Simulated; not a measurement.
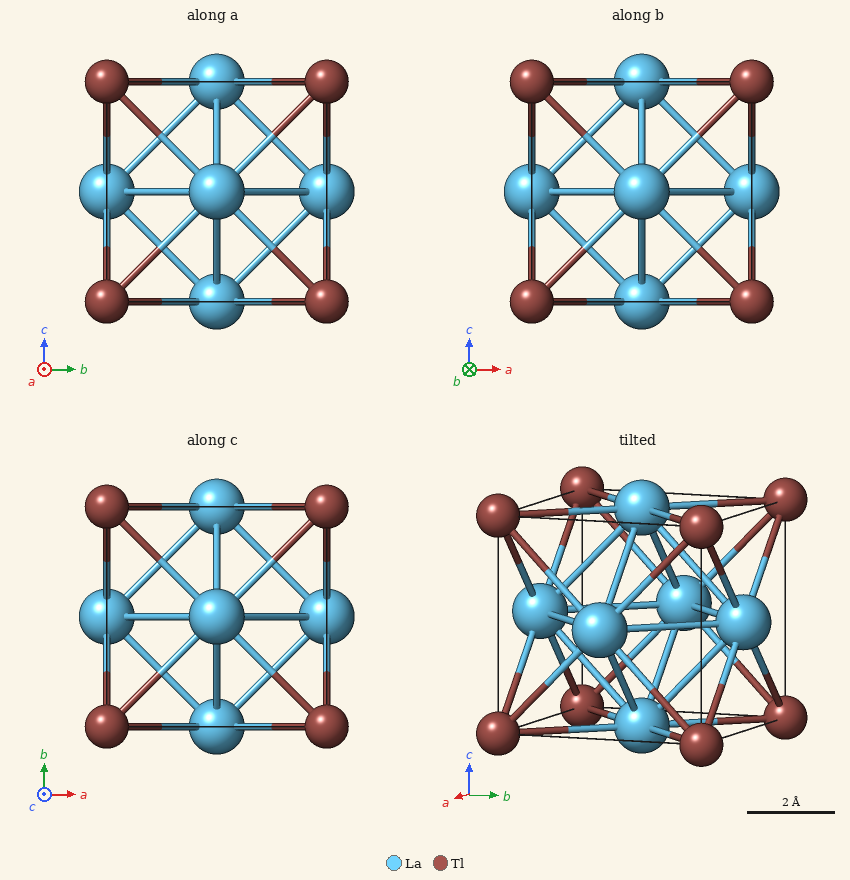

The crystal in a ball-and-stick representation, seen along the a axis, along the b axis, along the c axis and slightly off an axis. The edges of the conventional unit cell are marked.

Lattice parameters: a = 5.0600 Å, b = 5.0600 Å, c = 5.0600 Å, α = 90.000°, β = 90.000°, γ = 90.000°.

**Transcribe the picture into a CIF in P1 with every atom of the cell.**

```cif
data_structure
_symmetry_space_group_name_H-M 'P 1'
_symmetry_Int_Tables_number 1
_cell_length_a 5.0600
_cell_length_b 5.0600
_cell_length_c 5.0600
_cell_angle_alpha 90.000
_cell_angle_beta 90.000
_cell_angle_gamma 90.000
_cell_volume 129.55
loop_
_atom_site_label
_atom_site_type_symbol
_atom_site_fract_x
_atom_site_fract_y
_atom_site_fract_z
_atom_site_occupancy
La1 La 0.0000 0.5000 0.5000 1
La2 La 0.5000 0.5000 0.0000 1
La3 La 0.5000 0.0000 0.5000 1
Tl1 Tl 0.0000 0.0000 0.0000 1
```

The structure comes from a structure type known for this compound. Earlier steps of the study may have refined or changed the cell and positions. The program was used for an electronic-structure calculation on it.

Time and hardware: the PBE single point with spin-orbit coupling behind this (4 atoms in its input) needed 5.5 min of wall time on 8 threads of Intel Xeon at 2.7 GHz, with a peak memory of 3.1 GiB. The host was shared, and the program was a development build.
